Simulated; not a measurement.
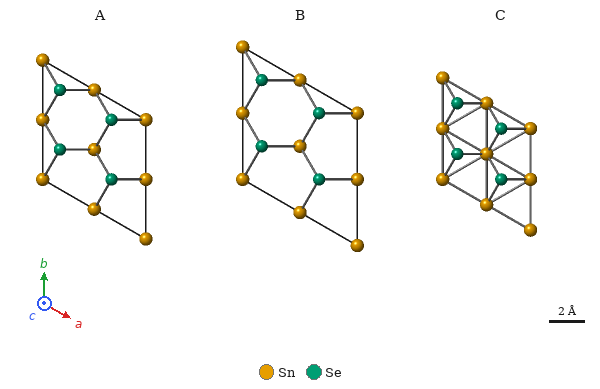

3 geometries from one relaxation of crystalline SnSe$_{2}$ (a generated structure, set up in P-6m2) (coarse preliminary run), in shuffled order. A ball-and-stick model of the 2 × 2 repeat of the cell, outlined in the plane, without the vacuum, seen along the c axis.

Method: DFT PBE, scalar-relativistic, plane waves, PAW. Set-up: plane-wave cutoff 420 eV; k-point mesh 6 × 6 × 1; occupations gaussian; smearing width 0.1 eV; no spin polarisation; cell and atoms relaxed; force threshold 0.04 eV/Å; at most 70 steps.

> Put them in the order of the run, from the start to the converged end.

C, A, B. They are steps 0, 4, 20, at +4384 meV per atom, +251 meV per atom relative to the last. The largest moves, 0.28 Å, are those of Se atoms. Sn stays in place. In the plane the drawn cell goes a 5.815 → 7.586 Å (+30.4 %), b 5.815 → 7.586 Å (+30.4 %). Near-neighbour distances that change, for instance: Sn–Sn 2.908 → 3.793 Å, Se–Se 2.908 → 3.793 Å, Se–Sn 2.217 → 2.791 Å, Se–Se 2.896 → 3.462 Å. Bond angles that change, for instance: Se–Sn–Se 81.6° → 76.6°, Sn–Se–Sn 82.0° → 85.6°, Se–Sn–Se 82.0° → 85.6°. The space group stays P-6m2 (No. 187). Over 18 accepted moves (20 points after the start) the energy falls by 4384 meV per atom. Largest force component: 17 eV/Å at the start, 0.0041 eV/Å at the end. At 2 points the geometry stayed and the basis and grid were re-selected for the new cell (energy shift of 56.3 meV per atom at most each time).

Limits of the set-up: without a dispersion correction the spacing of layers or molecules that only dispersion holds together is unreliable.

The PBE cell relaxation behind this (3 atoms in its input) took 68 s (wall time) on one thread of Intel Xeon Platinum 8375C (Ice Lake), with a peak memory of 0.41 GiB. The command was `dft run input.yaml --threads 1 --pin off --max-ram 2048MiB --backend cpu --events-out ev --progress --plain --runs-dir out`. The host was shared, and the program was a development build.
